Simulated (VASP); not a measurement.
```cif
data_structure
_symmetry_space_group_name_H-M 'P 1'
_symmetry_Int_Tables_number 1
_cell_length_a 3.7354
_cell_length_b 3.7354
_cell_length_c 3.7354
_cell_angle_alpha 90.000
_cell_angle_beta 90.000
_cell_angle_gamma 90.000
_cell_volume 52.12
loop_
_atom_site_label
_atom_site_type_symbol
_atom_site_fract_x
_atom_site_fract_y
_atom_site_fract_z
_atom_site_occupancy
K1 K 0.00000 0.00000 0.00000 1
Cl1 Cl 0.50000 0.50000 0.50000 1
```

Space group Pm-3m; a generated structure, not necessarily the stable one; changed on purpose from its base cell (volume × 1.000 of the coarse rest volume).

All numbers below come from Kohn-Sham DFT of a periodic cell, PBEsol, VASP PAW PBE potentials, recommended in VASP 6.6.1.

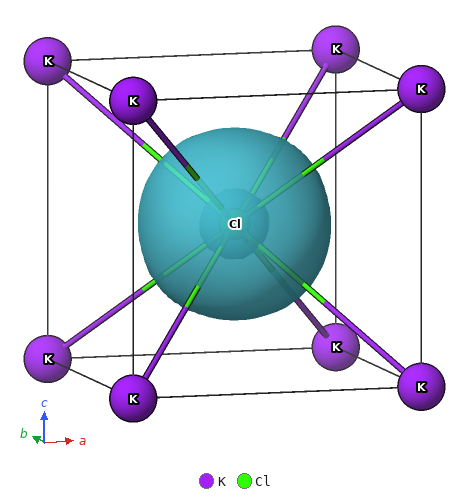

KCl. Isosurface of the electron localisation function at 0.75 (cyan), seen slightly off an axis. Only the valence region is drawn (cores and ρ < 0.01 e/Å³ removed). Sticks mark near contacts.

Core electrons are frozen (PAW), and the valence fields are smoothed inside the atomic spheres.

> What do the ELF domains correspond to?

The ELF exceeds this value in one region wrapped around Cl (its valence shell), counted in one cell of 2 atoms. Any copies at cell faces, edges or corners count once.

Values along some short contacts:
K–Cl (3.23 Å): the ELF is about 0.05 at the midpoint: an ionic contact with no shared pair.

Time and hardware: the PBEsol single point behind this (2 atoms in its input) needed 6.1 s of wall time on one MPI rank of Intel Xeon 6975P-C (Granite Rapids). Command: `mpirun -np 1 vasp_std > vasp.out`. The host was shared with other jobs.
